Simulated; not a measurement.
Si65: several calculations on one system

Part 1: Relaxation

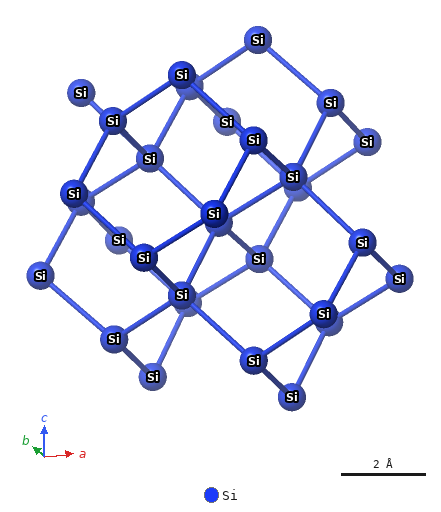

This is the input geometry for a relaxation of a defect cell of composition Si$_{65}$ (cell charge −1). Style: ball-and-stick. Shown: the atoms within 5.0 Å of the atom that moves most (axes of the cell of the calculation (origin shifted)), slightly off an axis.

Computed with DFT, PBEsol, PAW, plane waves.

(plane-wave cutoff 420 eV; k-point mesh 1 × 1 × 1; mesh shifted by (0.25, 0.25, 0.25); collinear spin; atoms relaxed in a fixed cell; force threshold 0.03 eV/Å; at most 80 steps)

```xyz
65
Lattice="10.8656 0.0000 0.0000 0.0000 10.8656 0.0000 0.0000 0.0000 10.8656" Properties=species:S:1:pos:R:3 pbc="T T T"
Si   10.8389   10.8631    0.0064
Si    0.0056    0.0159    5.4247
Si   10.8648    5.4248    0.0044
Si    0.0175    5.4379    5.4104
Si    5.4107    0.0070   10.8572
Si    5.4125    0.0113    5.4458
Si    5.4338    5.4528   10.8443
Si    5.4495    5.4054    5.4348
Si    1.3588    1.3582    1.3371
Si    1.3532    1.3331    6.7879
Si    1.3567    6.7899    1.3550
Si    1.3854    6.7997    6.7928
Si    6.7300    1.3711    1.3507
Si    6.7750    1.3472    6.7521
Si    6.7482    6.7842    1.3389
Si    6.7676    6.7956    6.8030
Si    2.6811    2.7302   10.8600
Si    2.7137    2.7345    5.4568
Si    2.7267    8.1863    0.0397
Si    2.7097    8.1588    5.4032
Si    8.1419    2.7283    0.0040
Si    8.1057    2.7268    5.4320
Si    8.1612    8.1798    0.0044
Si    8.1357    8.1644    5.4336
Si    4.0857    4.0916    1.3798
Si    4.0784    4.0830    6.7685
Si    4.0670    9.5106    1.3693
Si    4.0688    9.5220    6.8081
Si    9.4909    4.0655    1.3367
Si    9.4752    4.0897    6.8116
Si    9.5153    9.4924    1.3445
Si    9.5303    9.4969    6.7961
Si    2.7061   10.8172    2.7231
Si    2.7080    0.0097    8.1268
Si    2.6986    5.4368    2.7516
Si    2.7134    5.4126    8.1423
Si    8.1878   10.8532    2.7282
Si    8.1507   10.8538    8.1409
Si    8.1231    5.4271    2.7240
Si    8.1550    5.4170    8.1286
Si    4.0839    1.3565    4.0662
Si    4.1143    1.3486    9.5264
Si    4.0845    6.8200    4.0760
Si    4.0541    6.7748    9.4906
Si    9.5222    1.3738    4.1099
Si    9.4804    1.3564    9.5536
Si    9.5085    6.8076    4.1153
Si    9.5257    6.8088    9.4750
Si   10.8371    2.7257    2.7022
Si    0.0041    2.7084    8.1382
Si    0.0311    8.1412    2.6884
Si    0.0224    8.1269    8.1445
Si    5.4084    2.7213    2.6977
Si    5.4671    2.6849    8.1602
Si    5.4234    8.1451    2.6984
Si    5.4294    8.1567    8.1445
Si    1.3856    4.0706    4.1249
Si    1.3445    4.0904    9.5249
Si    1.3600    9.4994    4.0666
Si    1.3698    9.5553    9.5548
Si    6.7928    4.0750    4.0450
Si    6.7429    4.0528    9.5504
Si    6.8035    9.5139    4.0699
Si    6.8027    9.5021    9.4856
Si    4.0858    4.0582    4.0812
```

What does the optimiser find from here?

Si13 moves most: 0.20 Å roughly along [2 −1 −1]. The lattice vectors keep their values. Among the contacts that change: Si53–Si65 2.335 → 2.463 Å, Si13–Si37 2.437 → 2.324 Å, Si25–Si53 2.316 → 2.413 Å, Si41–Si53 2.343 → 2.409 Å. Among the angles between lasting bonds that change: Si21–Si13–Si37 106.8° → 113.2°, Si25–Si53–Si65 71.0° → 64.8°, Si25–Si53–Si41 110.7° → 105.8°. The energy falls by 0.920 eV per cell of the calculation in 4 geometry steps. Largest force component: 1.3 eV/Å at the start, 0.022 eV/Å at the end.

The end point in the same view:

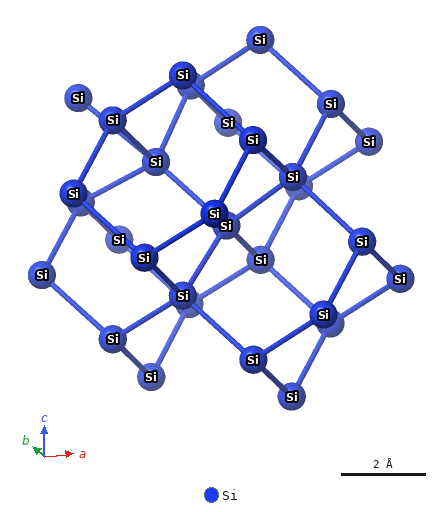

Limits of the set-up: the cell is charged, on a uniform background, and energies carry no finite-size correction.

Part 2: Relaxation

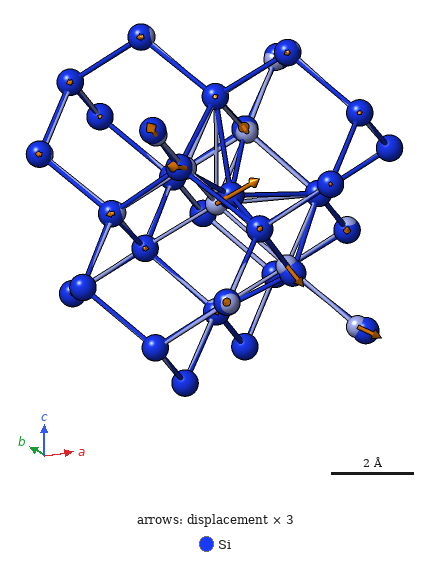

This is a relaxation of a defect cell of composition Si₆₅ (cell charge −2). The starting structure is drawn faded, the final one solid; orange arrows show the displacements, 3 times their true length.

A ball-and-stick model of the atoms within 5.0 Å of the atom that moves most (axes of the cell of the calculation (origin shifted)), seen slightly off an axis.

The calculation used DFT, PBEsol, PAW, plane waves. (plane-wave cutoff 420 eV; k-point mesh 1 × 1 × 1; mesh shifted by (0.25, 0.25, 0.25); collinear spin; atoms relaxed in a fixed cell; force threshold 0.03 eV/Å; at most 80 steps)

Question: Describe the change and its energy.

Answer: The largest move is that of a Si atom, 0.50 Å along [2 −3 2]. The lattice vectors keep their values. Near-neighbour distances that change, for instance: Si–Si 2.365 → 2.820 Å, Si–Si 2.762 → 3.158 Å, Si–Si 2.702 → 3.060 Å, Si–Si 2.702 → 2.395 Å. Among the angles between lasting bonds that change: Si–Si–Si 126.5° → 149.5°, Si–Si–Si 178.4° → 163.2°, Si–Si–Si 179.1° → 164.6°. After 12 accepted moves (13 points after the start) the energy has fallen by 0.997 eV per cell of the calculation. Largest force component: 1.3 eV/Å at the start, 0.029 eV/Å at the end. The line search rejected the trial step at point 2 of the run, counted from 0. The program noted that the starting moments weren't kept.

Limits of the set-up: the cell is charged, on a uniform background, and energies carry no finite-size correction.

Part 3: Defect

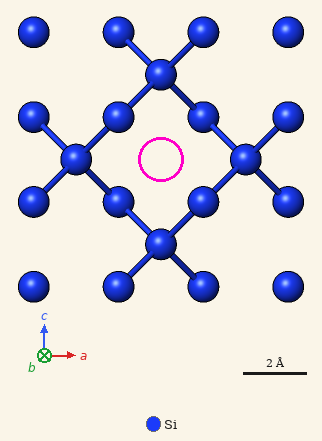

Perfect Si. A ball-and-stick model of the atoms within 6.0 Å of one point, in a slice 5.0 Å thick across the line of sight, seen along the b axis.

These are results of DFT, PBEsol, PAW, plane waves, not measurements. Set-up: plane-wave cutoff 420 eV; k-point mesh 1 × 1 × 1; mesh shifted by (0.25, 0.25, 0.25); no spin polarisation. Fermi-Dirac smearing of 0.01 eV. A uniform background neutralises the charged cell. The axes drawn are those of the host's conventional cell.

An extra silicon atom is put between the host's atoms (an interstitial) at the ringed place, in charge state −2. The supercell has 64 sites, and the atoms are relaxed at the host's cell.

Predict the relaxed surroundings of the defect.

Answer. The Si atom starts at a place that has, in the undisturbed host, about 10 Si at 2.35 to 2.72 Å around it and ends with 10 Si at 2.47 to 2.77 Å. Of the host's atoms, a silicon atom moves furthest from its site, by 0.18 Å.

The relaxed defect, seen from the same direction:

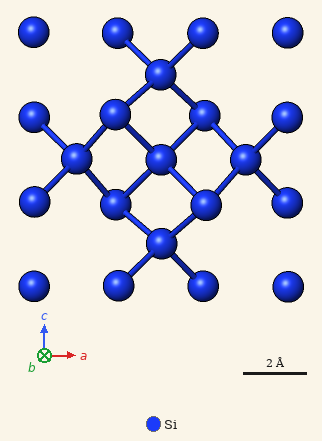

Limits of the set-up: the cell is charged, on a uniform background, and energies carry no finite-size correction.

Part 4: Defect

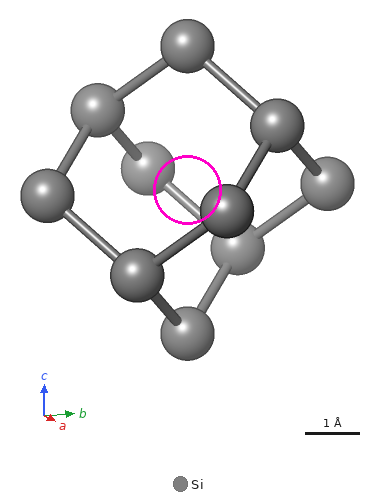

Perfect Si. A ball-and-stick model of the atoms within 3.8 Å of one point, seen slightly off an axis.

Computed with an electronic-structure code, DFT, PBEsol, PAW, plane waves. Set-up: plane-wave cutoff 420 eV; k-point mesh 1 × 1 × 1; mesh shifted by (0.25, 0.25, 0.25); no spin polarisation. Fermi-Dirac smearing of 0.01 eV. The axes drawn are those of the host's conventional cell.

An extra silicon atom is put between the host's atoms (an interstitial) at the ringed place, in charge state 0. The supercell has 64 sites, and the atoms are relaxed at the host's cell.

**Predict the relaxed surroundings of the defect.**

The Si atom starts at a place that has, in the undisturbed host, about 10 Si at 2.35 to 2.72 Å around it and ends with 7 Si at 2.37 to 2.83 Å. Of the host's atoms, a silicon atom moves furthest from its site, by 0.24 Å. The Si atom itself moves about 0.56 Å from where it was put, the exact value depending on how a shift of the host is counted.

The relaxed defect, seen from the same direction:

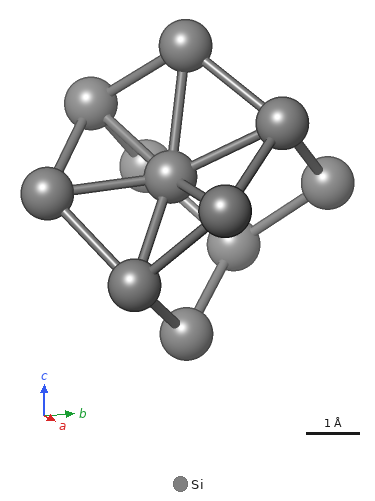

Run times: 4 timed runs behind this (PBEsol relaxation; inputs of 65 atoms) needed 20 to 96 s of wall time each, on 7 to 8 threads of Arm Neoverse V2 (where recorded), plus one NVIDIA GB300 GPU for one of the runs. Some machines were shared, and the program was a development build.
